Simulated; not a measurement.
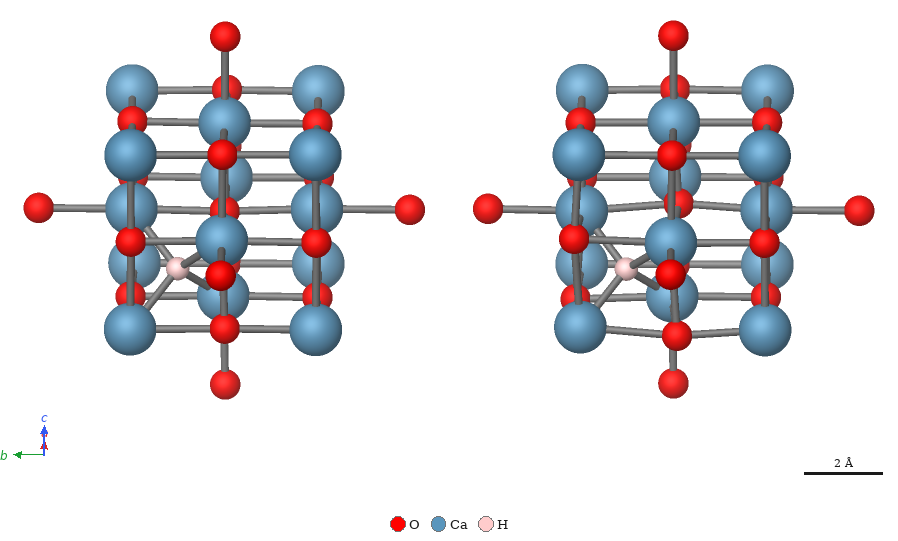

Two geometries of a defect cell of composition O$_{32}$Ca$_{32}$H (cell charge −1), drawn at one scale. One is the start of a relaxation, the other its converged end. The picture is a ball-and-stick view of the atoms within 5.0 Å of the atom that moves most (axes of the cell of the calculation (origin shifted)), seen from a free direction.

All numbers below come from DFT, PBEsol, PAW, plane waves. Set-up: plane-wave cutoff 420 eV; k-point mesh 1 × 1 × 1; mesh shifted by (0.25, 0.25, 0.25); no spin polarisation; atoms relaxed in a fixed cell; force threshold 0.03 eV/Å; at most 80 steps.

Question: Which of the two is the end point?

Answer: The right one is the relaxed one. Over 3 geometry steps the energy falls by 1.395 eV per cell of the calculation. Largest force component: 1.7 eV/Å at the start, 0.024 eV/Å at the end. The largest move is that of an O atom, 0.26 Å roughly along [1 −1 1]. Largest moves by element: O 0.26 Å, Ca 0.07 Å, H 0.02 Å. The cell doesn't change. Among the contacts that change: Ca–O 2.312 → 2.493 Å, Ca–O 2.432 → 2.268 Å, Ca–O 2.335 → 2.492 Å, Ca–O 2.402 → 2.269 Å. Bond angles that change, for instance: Ca–O–Ca 92.8° → 82.4°, Ca–O–Ca 90.3° → 82.4°, Ca–O–Ca 178.2° → 170.4°.

Limits of the set-up: the cell is charged, on a uniform background, and energies carry no finite-size correction.

Time and hardware: a run of the PBEsol relaxation behind this (65 atoms in its input) took 3.5 s on one NVIDIA GB200 GPU, with 8 threads of Arm Neoverse V2. Command: `dft run in.yaml --threads 8 --pin off --max-ram 118750MiB --runs-dir r --events-out ev --progress --plain --backend cuda --devices 0, --max-vram 170GiB`. The host was shared, and the program was a development build.
